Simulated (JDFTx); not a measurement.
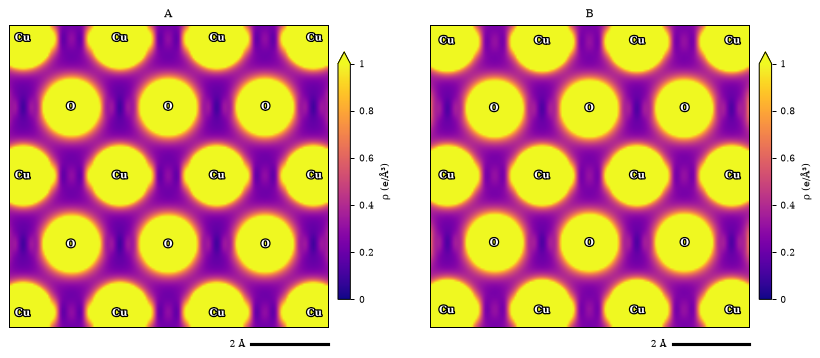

CuO. The valence electron density of two cells that differ in size, on the (011) plane of each (indices in the axes of the calculation cell), at one length scale and on one colour scale: A has 8.3 Å³ an atom and B 7.8.

Level of theory: JDFTx, Kohn-Sham DFT of a periodic cell, PBE, PseudoDojo-SR-PBE-0.5-standard.

The density is the valence pseudo-density of a pseudopotential calculation; it isn't the true density close to the nuclei.

The larger cell:

```cif
data_structure
_symmetry_space_group_name_H-M 'P 1'
_symmetry_Int_Tables_number 1
_cell_length_a 2.5526
_cell_length_b 2.5526
_cell_length_c 2.5526
_cell_angle_alpha 90.000
_cell_angle_beta 90.000
_cell_angle_gamma 90.000
_cell_volume 16.63
loop_
_atom_site_label
_atom_site_type_symbol
_atom_site_fract_x
_atom_site_fract_y
_atom_site_fract_z
_atom_site_occupancy
Cu1 Cu 0.00000 0.00000 0.00000 1
O1 O 0.50000 0.50000 0.50000 1
```

The smaller cell: a = 2.500 Å, b = 2.500 Å, c = 2.500 Å, α = 90.00°, β = 90.00°, γ = 90.00°.

> What changes from the larger cell to the smaller?

From the larger cell to the smaller, the shortest Cu–O contact goes from 2.21 to 2.17 Å, and the density at its midpoint from 0.37 to 0.4 e/Å³; the pressure goes from 20 to 39 GPa.

Wall time of the runs with 2 atoms in the input: PBE equation of state, 45 s on one thread of Arm Neoverse V2; PBE single point, 56 s on one thread of Arm Neoverse V1. Launch command: `jdftx -c 1 -i CuO.in -o CuO.out`. This isn't a like-for-like benchmark. The hosts were shared with other jobs, which can slow a run.
